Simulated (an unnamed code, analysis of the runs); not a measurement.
# Conductance against length: 1,4-phenylene with amine ends, between Au (111) faces with adatoms, and longer members, part 2 of 5

How fast does the conductance fall as the molecule grows?

unnamed code; DFT PBE, plane waves, PAW; relaxation of a junction, electrodes held but for their tips (the session's first sound run).

So far. Step 2 (Relaxing the junction, 90 atoms, molecule oligophenyl …): The largest force component on a free atom ends at 0.037 eV/Å, under the limit of 0.05. The apex atoms end 8.03 Å apart, and their nearest bridge atoms lie at 2.27 Å (Au–N) and 2.27 Å (Au–N).

## (3) Transmission between the leads, 90 atoms, molecule oligophenyl 1, amine ends, units 1

This step: DFT PBE, plane waves, PAW; transmission of a junction between electrodes (unnamed code).

The cell is now read as a scatterer between two semi-infinite leads, named by two sites one period apart. The scattering states in its self-consistent potential are matched to the leads' states at each energy. A mesh across the current samples the surface zone of the faces.

input.yaml

```yaml
crystal:
  lattice:
    - [8.8246926292, 0.0, 0.0]
    - [4.4123463146, 7.6424079975, 0.0]
    - [0.0, 0.0, 29.0614331031]
  atoms:
    - { symbol: Au, position: [0.722222222, 0.722222222, -2.3e-09] }
    - { symbol: Au, position: [0.722222222, 0.055555556, -2.3e-09] }
    - { symbol: Au, position: [0.722222222, 0.388888889, -2.3e-09] }
    - { symbol: Au, position: [0.055555556, 0.722222222, -2.3e-09] }
    - { symbol: Au, position: [0.055555556, 0.055555556, -2.3e-09] }
    - { symbol: Au, position: [0.055555556, 0.388888889, -2.3e-09] }
    - { symbol: Au, position: [0.388888889, 0.722222222, -2.3e-09] }
    - { symbol: Au, position: [0.388888889, 0.055555556, -2.3e-09] }
    - { symbol: Au, position: [0.388888889, 0.388888889, -2.3e-09] }
    - { symbol: Au, position: [0.833333333, 0.833333333, 0.0826448252] }
    - { symbol: Au, position: [0.833333333, 0.166666667, 0.0826448252] }
    - { symbol: Au, position: [0.833333333, 0.5, 0.0826448252] }
    - { symbol: Au, position: [0.166666667, 0.833333333, 0.0826448252] }
    - { symbol: Au, position: [0.166666667, 0.166666667, 0.0826448252] }
    - { symbol: Au, position: [0.166666667, 0.5, 0.0826448252] }
    - { symbol: Au, position: [0.5, 0.833333333, 0.0826448252] }
    - { symbol: Au, position: [0.5, 0.166666667, 0.0826448252] }
    - { symbol: Au, position: [0.5, 0.5, 0.0826448252] }
    - { symbol: Au, position: [0.944444444, 0.944444444, 0.1652896527] }
    - { symbol: Au, position: [0.944444444, 0.277777778, 0.1652896527] }
    - { symbol: Au, position: [0.944444444, 0.611111111, 0.1652896527] }
    - { symbol: Au, position: [0.277777778, 0.944444444, 0.1652896527] }
    - { symbol: Au, position: [0.277777778, 0.277777778, 0.1652896527] }
    - { symbol: Au, position: [0.277777778, 0.611111111, 0.1652896527] }
    - { symbol: Au, position: [0.611111111, 0.944444444, 0.1652896527] }
    - { symbol: Au, position: [0.611111111, 0.277777778, 0.1652896527] }
    - { symbol: Au, position: [0.611111111, 0.611111111, 0.1652896527] }
    - { symbol: Au, position: [0.055555556, 0.055555556, 0.2479344797] }
    - { symbol: Au, position: [0.055555556, 0.388888889, 0.2479344797] }
    - { symbol: Au, position: [0.055555556, 0.722222222, 0.2479344797] }
    - { symbol: Au, position: [0.388888889, 0.055555556, 0.2479344797] }
    - { symbol: Au, position: [0.388888889, 0.388888889, 0.2479344797] }
    - { symbol: Au, position: [0.388888889, 0.722222222, 0.2479344797] }
    - { symbol: Au, position: [0.722222222, 0.055555556, 0.2479344797] }
    - { symbol: Au, position: [0.722222222, 0.388888889, 0.2479344797] }
    - { symbol: Au, position: [0.722222222, 0.722222222, 0.2479344797] }
    - { symbol: Au, position: [0.4938356979, 0.5123239325, 0.3205390809] }
    - { symbol: "N", position: [0.5975018365, 0.3049503313, 0.3766224359] }
    - { symbol: C, position: [0.5523206339, 0.3953327196, 0.4194307563] }
    - { symbol: C, position: [0.6633404374, 0.4478342182, 0.4391183479] }
    - { symbol: C, position: [0.6112111862, 0.552118428, 0.4782370782] }
    - { symbol: C, position: [0.4476793661, 0.6046672804, 0.4979244122] }
    - { symbol: C, position: [0.3366595626, 0.5521657818, 0.4782368205] }
    - { symbol: C, position: [0.3887888138, 0.447881572, 0.4391180903] }
    - { symbol: "N", position: [0.4024981635, 0.6950496687, 0.5407327326] }
    - { symbol: H, position: [0.7288195039, 0.2307433038, 0.3708620883] }
    - { symbol: H, position: [0.5403573918, 0.2307747566, 0.3708617958] }
    - { symbol: H, position: [0.789608668, 0.4092873503, 0.4232823508] }
    - { symbol: H, position: [0.6989603616, 0.5906284637, 0.4940733846] }
    - { symbol: H, position: [0.210391332, 0.5907126497, 0.4940728177] }
    - { symbol: H, position: [0.3010396384, 0.4093715363, 0.4232817838] }
    - { symbol: H, position: [0.4596426082, 0.7692252434, 0.5464933726] }
    - { symbol: H, position: [0.2711804961, 0.7692566962, 0.5464930801] }
    - { symbol: Au, position: [0.5061643021, 0.4876760675, 0.5968160876] }
    - { symbol: Au, position: [0.277777778, 0.277777778, 0.6694206887] }
    - { symbol: Au, position: [0.277777778, 0.611111111, 0.6694206887] }
    - { symbol: Au, position: [0.277777778, 0.944444444, 0.6694206887] }
    - { symbol: Au, position: [0.611111111, 0.277777778, 0.6694206887] }
    - { symbol: Au, position: [0.611111111, 0.611111111, 0.6694206887] }
    - { symbol: Au, position: [0.611111111, 0.944444444, 0.6694206887] }
    - { symbol: Au, position: [0.944444444, 0.277777778, 0.6694206887] }
    - { symbol: Au, position: [0.944444444, 0.611111111, 0.6694206887] }
    - { symbol: Au, position: [0.944444444, 0.944444444, 0.6694206887] }
    - { symbol: Au, position: [0.388888889, 0.388888889, 0.7520655157] }
    - { symbol: Au, position: [0.388888889, 0.722222222, 0.7520655157] }
    - { symbol: Au, position: [0.388888889, 0.055555556, 0.7520655157] }
    - { symbol: Au, position: [0.722222222, 0.388888889, 0.7520655157] }
    - { symbol: Au, position: [0.722222222, 0.722222222, 0.7520655157] }
    - { symbol: Au, position: [0.722222222, 0.055555556, 0.7520655157] }
    - { symbol: Au, position: [0.055555556, 0.388888889, 0.7520655157] }
    - { symbol: Au, position: [0.055555556, 0.722222222, 0.7520655157] }
    - { symbol: Au, position: [0.055555556, 0.055555556, 0.7520655157] }
    - { symbol: Au, position: [0.5, 0.5, 0.8347103432] }
    - { symbol: Au, position: [0.5, 0.833333333, 0.8347103432] }
    - { symbol: Au, position: [0.5, 0.166666667, 0.8347103432] }
    - { symbol: Au, position: [0.833333333, 0.5, 0.8347103432] }
    - { symbol: Au, position: [0.833333333, 0.833333333, 0.8347103432] }
    - { symbol: Au, position: [0.833333333, 0.166666667, 0.8347103432] }
    - { symbol: Au, position: [0.166666667, 0.5, 0.8347103432] }
    - { symbol: Au, position: [0.166666667, 0.833333333, 0.8347103432] }
    - { symbol: Au, position: [0.166666667, 0.166666667, 0.8347103432] }
    - { symbol: Au, position: [0.611111111, 0.611111111, 0.9173551707] }
    - { symbol: Au, position: [0.611111111, 0.944444444, 0.9173551707] }
    - { symbol: Au, position: [0.611111111, 0.277777778, 0.9173551707] }
    - { symbol: Au, position: [0.944444444, 0.611111111, 0.9173551707] }
    - { symbol: Au, position: [0.944444444, 0.944444444, 0.9173551707] }
    - { symbol: Au, position: [0.944444444, 0.277777778, 0.9173551707] }
    - { symbol: Au, position: [0.277777778, 0.611111111, 0.9173551707] }
    - { symbol: Au, position: [0.277777778, 0.944444444, 0.9173551707] }
    - { symbol: Au, position: [0.277777778, 0.277777778, 0.9173551707] }
kpoints:
  mp_grid: { grid: [4, 4, 1] }
scf:
  occupations: { method: fermi_dirac, width: 0.1 }
hamiltonian:
  xc: pbe
output:
  transmission: { leads: [[81, 0]], e_range: [-0.7, 0.7], de: 0.035, kmesh: [4, 4] }
  dos: { projected: true, e_range: [-5, 4] }
  write_potential: true
  write_density: true
  volumetric_format: npy
```

Launch:

```
$ dft run input.yaml --threads 16 --pin off --max-ram 61440MiB --backend cuda --events-out ev --progress --plain --runs-dir out --max-vram 78GiB
```

Numbers of over 12 decimals in the logs are rounded to 6 here.

What it wrote:

```text
[...]
Crystal: 90 atoms, lattice volume = 1959.958 Å³
Basis set: ecut = 420 eV, 38311 PW (Γ)
Bands: 869, of which v1, the nominal top of the filled ones, is band 724 counted from 1 (723 counted from 0)
Symmetry: 2 space group operations
[...]
k-points: 10 of 16
[...]
SCF iter   1: F=—  HF=-975445.739711 eV  |F-HF|=—  |Δ(HF+E_count)|=         —  Δρ=3.90e-3  dr2=9.79e0  ethr=1.77e-3  ⟨swp⟩=5.0  Hψ=30312  notcnv=0  defer=1002
[...]
SCF iter   9: F=-975445.486824 eV  HF=-975445.486824 eV  |F-HF|=1.63e-9  |Δ(HF+E_count)|=   1.07e-8  Δρ=7.77e-7  dr2=1.56e-8  ethr=6.91e-12  ⟨swp⟩=13.4  Hψ=41414  notcnv=0
SCF 1 converged in 9 iterations: F = -975445.486824 eV  dr2 = 1.56e-8
[...]
transmission: 46 of 450 steps passed
transmission: 90 of 450 steps passed
[...]
transmission: 405 of 450 steps passed
[...]
SCF converged after 9 iterations
[...]
--- Transmission ---
  basis      : 595 plane waves across, 45 finite elements along
  points     : 10, standing for a mesh of 4 x 4
  on the GPU : 10 of these points
  filling    : by the input's occupations and mesh, since the crystals that have channels conduct as metals do. If one of these is a semiconductor, that mesh has misplaced its level
  energies   : 41 from -0.700000 to 0.700000 eV about the Fermi level, 0.035000 eV apart; the leads are filled to 0.000000 eV, and channels, transmission and decay are at 0.000000 eV
  crystal 0  : Au9, at the sites [81, 0], period 2.4018 Å, over 19.21 Å; its Hamiltonian steps by up to 31.1 meV: too much for a lead, lay more layers or, if its atoms are ordered, name the step of that order
    offset         : up to 0.0000 Å between an atom of the period and one for which it stands
    filled         : 0.1 meV over the level at which it is neutral
    channels       : 7.687500e0 a spin
    conductance    : 8.8194e14 S/m² at 300 K; may be off by some 0.0 % by where its bands' edges are placed, 11.5 % from the k-mesh, 0.0 % from the distance to neutral
  junction   : crystal 0 to crystal 0, -0.50 to 26.16 Å
    transmission   : 2.573012e-2 a spin
    conductance    : 2.9710e12 S/m² at 300 K (2.4202e12 on every other point, 2.9612e12 on every other energy)
    error estimate : 0.3 % from the energy spacing and 11.1 % from band edges of the leads and from resonances (wavevectors taken as independent; lower de), 41.4 % from the k-mesh, 18.6 % from the steps of its leads' Hamiltonians or their offsets (lay more layers), 0.0 % from the distance to neutral
    resistance     : 3.3545e-1 Ω µm² beyond half of each lead's own
```

It took 3 min on 1 × NVIDIA GB200 with 16 threads of Arm Neoverse V2, shared host; peak memory 18 GiB.

The column dr2 measures how far the density is from self-consistency, as an energy; F and HF (Harris–Foulkes) agree once it is small.

This step gave:

```yaml
energy_at_zero_smearing: -975445.0085 eV
transmission_at_the_fermi_level: 0.02573
step_of_the_lead_s_hamiltonian: 31.1 meV
conductance: 0.02586 G₀
conductance_of_the_bulk_lead_a_3x3_cell_mean_over_the_mesh: 7.677 G₀
channels_of_the_bulk_lead_one_spin_mean_over_the_mesh: 7.688
```

The transmission, one spin by energy, zero at the Fermi level:

| energy (eV) | transmission, one spin |
| --- | --- |
| -0.700 | 0.072 |
| -0.595 | 0.0642 |
| -0.490 | 0.0554 |
| -0.385 | 0.0398 |
| -0.280 | 0.0336 |
| -0.175 | 0.0300 |
| -0.070 | 0.0272 |
| 0.000 | 0.0257 |
| 0.070 | 0.0249 |
| 0.175 | 0.0256 |
| 0.210 | 0.0323 |
| 0.280 | 0.0162 |
| 0.385 | 0.0120 |
| 0.490 | 0.0109 |
| 0.595 | 0.0104 |
| 0.700 | 0.0103 |

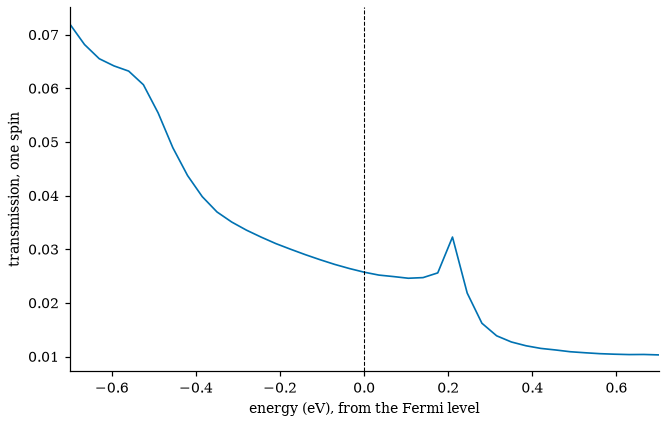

Transmission, one spin against energy.

Table of open channels of the lead, one spin by energy, zero at the Fermi level:

| energy (eV) | open channels of the lead, one spin |
| --- | --- |
| -0.700 | 5.69 |
| -0.630 | 5.81 |
| -0.525 | 5.81 |
| -0.455 | 5.81 |
| -0.385 | 6.56 |
| -0.280 | 7.69 |
| -0.210 | 7.69 |
| -0.140 | 7.69 |
| -0.035 | 7.69 |
| 0.000 | 7.69 |
| 0.035 | 7.69 |
| 0.140 | 7.69 |
| 0.210 | 7.69 |
| 0.280 | 7.31 |
| 0.385 | 7.31 |
| 0.455 | 7.31 |
| 0.525 | 7.31 |
| 0.630 | 7.31 |
| 0.700 | 7.31 |

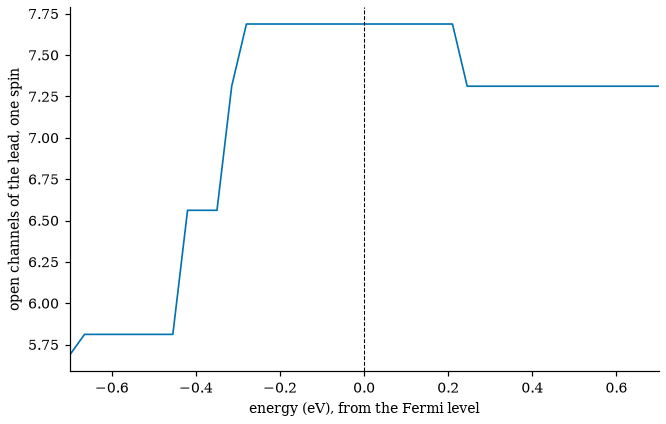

Open channels of the lead, one spin against energy.

The planar mean of the electrostatic potential energy, less the Fermi level oscillates, so the rows of the table below give means over windows of 2.5 Å about each position, cut where the curve ends. Its maxima inside the range that stand out by 2 % of the span (Å: eV): 1.2: 0.895, 3.6: 0.921, 6.1: 0.804, 8.6: 2.76, 10.3: 2.97, 11.5: 2.56, 13.2: 1.68, 15.3: 2.47, 16.4: 3.03, 17.9: 2.67, 20.6: 0.967, 23.1: 0.895, 25.6: 0.652, 27.8: 0.689. Its minima: 2.5: -16.1, 4.9: -15.8, 7.1: -15.9, 9.4: 2.17, 10.8: 1.68, 12.5: 0.00570, 14.1: 0.0302, 15.7: 1.66, 17.3: 2.18, 19.5: -16.0, 21.8: -16.2, 24.3: -16.2, 26.7: -16.1.

Planar mean of the electrostatic potential energy, less the Fermi level against z; means over each step:

| z (Å) | planar mean of the electrostatic potential energy, less the Fermi level (eV) |
| --- | --- |
| 0.0 | -7.50 |
| 2.5 | -7.49 |
| 5.0 | -7.53 |
| 7.5 | -6.88 |
| 10.0 | 2.34 |
| 12.5 | 1.25 |
| 15.0 | 1.52 |
| 17.5 | 1.80 |
| 20.0 | -7.65 |
| 22.5 | -7.87 |
| 25.0 | -7.95 |
| 27.5 | -8.03 |

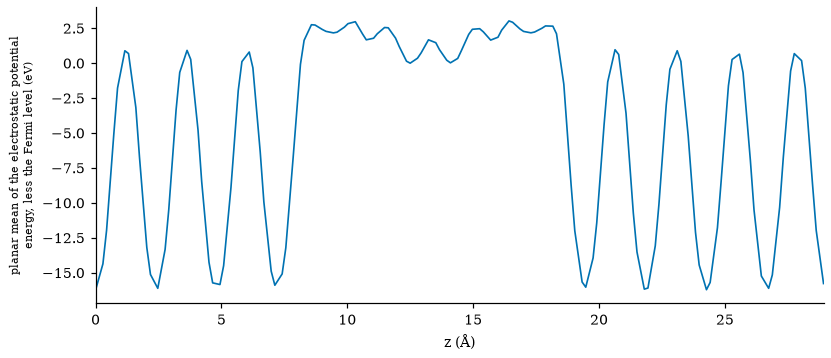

Planar mean of the electrostatic potential energy, less the Fermi level against z.

By hand: the program gives 2.9710 × 10^12 S/m² over the cell's cross-section of 67.44 Å² = 6.744 × 10^-19 m², so one cell conducts 2.004 × 10^-6 S. Divided by G0 = 2e²/h = 7.748 × 10^-5 S this is 0.0259 G0, a resistance of 499 kΩ.

The conductance is 0.0259 G₀. The value hangs on where a semilocal functional puts the molecule's levels, which is known only roughly. The lead's Hamiltonian steps by 31.1 meV, which the program calls too much for a lead. The largest term of the program's error estimate is 41 %, from the k-mesh.

## (4) Landauer integrals, 90 atoms

This step: Landauer integrals over the computed T(E), interpolated linearly between its energies (analysis of the runs above).

Conductance and thermopower are moments of T(E) over the thermal window; sliding the window along E stands for a gate that leaves T(E) rigid.

Numbers from this step:

| Quantity | Value |
| --- | --- |
| conductance at 300 K, interpolated from T(E) | 0.02588 G₀ |
| thermopower at 300 K | 4.525 μV/K |
| Lorenz number over L0 | 1.016 |

T(E) held rigid; rough near sharp steps of T(E). Table of conductance at 300 K by shift of the leads' level:

| shift of the leads' level (eV) | conductance at 300 K (G₀) |
| --- | --- |
| -0.350 | 0.0378 |
| -0.300 | 0.0348 |
| -0.250 | 0.0326 |
| -0.200 | 0.0309 |
| -0.150 | 0.0294 |
| -0.100 | 0.028 |
| -0.050 | 0.0268 |
| 0.000 | 0.0259 |
| 0.050 | 0.0252 |
| 0.100 | 0.0250 |
| 0.150 | 0.0256 |
| 0.200 | 0.0260 |
| 0.250 | 0.0217 |
| 0.300 | 0.0163 |
| 0.350 | 0.0134 |

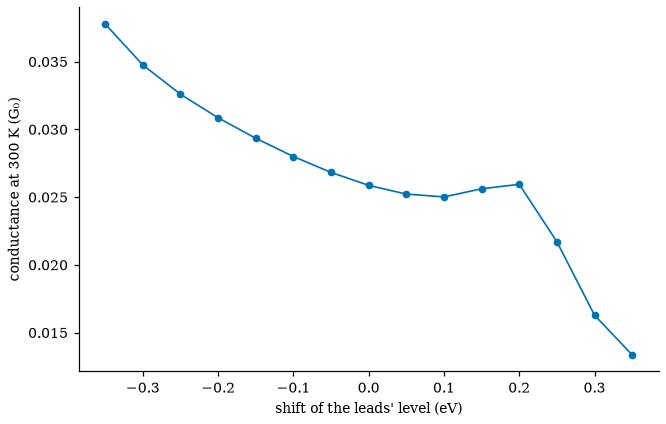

Conductance at 300 K against shift of the leads' level.

T(E) held rigid; rough near sharp steps of T(E). Thermopower at 300 K against shift of the leads' level:

| shift of the leads' level (eV) | thermopower at 300 K (μV/K) |
| --- | --- |
| -0.350 | 14.7 |
| -0.300 | 10.9 |
| -0.250 | 8.79 |
| -0.200 | 7.74 |
| -0.150 | 7.13 |
| -0.100 | 6.60 |
| -0.050 | 5.81 |
| 0.000 | 4.53 |
| 0.050 | 2.51 |
| 0.100 | -0.669 |
| 0.150 | -3.17 |
| 0.200 | 9.93 |
| 0.250 | 34.9 |
| 0.300 | 36.6 |
| 0.350 | 22.7 |

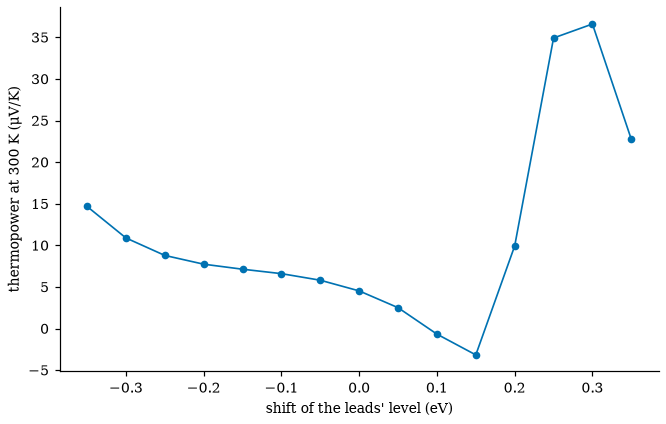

Thermopower at 300 K against shift of the leads' level.

The two levels move by half the bias each and T(E) is held rigid. The current from the zero-bias T(E) by bias:

| bias (V) | current from the zero-bias T(E) (μA) |
| --- | --- |
| 0.000 | 0 |
| 0.100 | 0.201 |
| 0.200 | 0.404 |
| 0.300 | 0.613 |
| 0.400 | 0.830 |
| 0.500 | 1.05 |
| 0.600 | 1.25 |
| 0.700 | 1.45 |
| 0.800 | 1.65 |

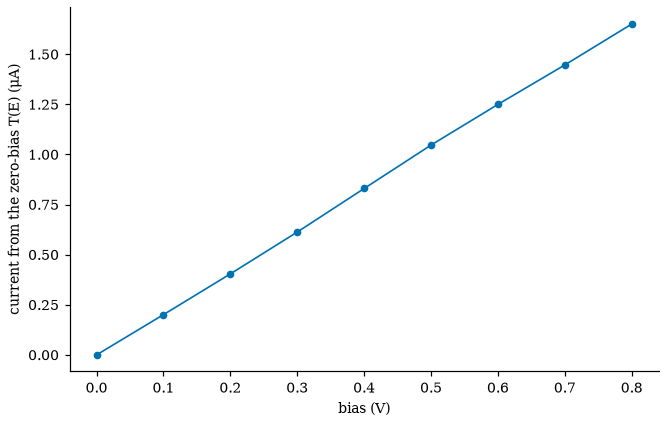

Current from the zero-bias T(E), plotted against bias.

By hand, Mott's formula: S = −(π²k²T/3e) d ln T/dE, and π²k²T/3e = 7.33 μV/K × eV at 300 K. The computed T is 0.0272 at -0.070 eV and 0.0249 at +0.070 eV, so d ln T/dE ≈ -0.623 per eV and S ≈ 4.57 μV/K, against 4.52 from the integrals.

The thermopower is 4.52 μV/K. The Lorenz ratio is 1.02, where the Wiedemann-Franz law gives 1. These values rest on a semilocal level alignment and on the mesh across the current. Moving the level by up to 0.1 eV either way gives -0.67 to 6.6 μV/K.

(Continued in part 3 of 5.)

[Logs are printed without paths, hosts, clocks, repeated set-up lines and the standing remarks that a program may print on its own settings, such as how far it seeks lower states.]

[Hosts, paths, dates, database ids (printed as entryN), source tags and the programs' standing remarks are cut or masked in the printed files.]
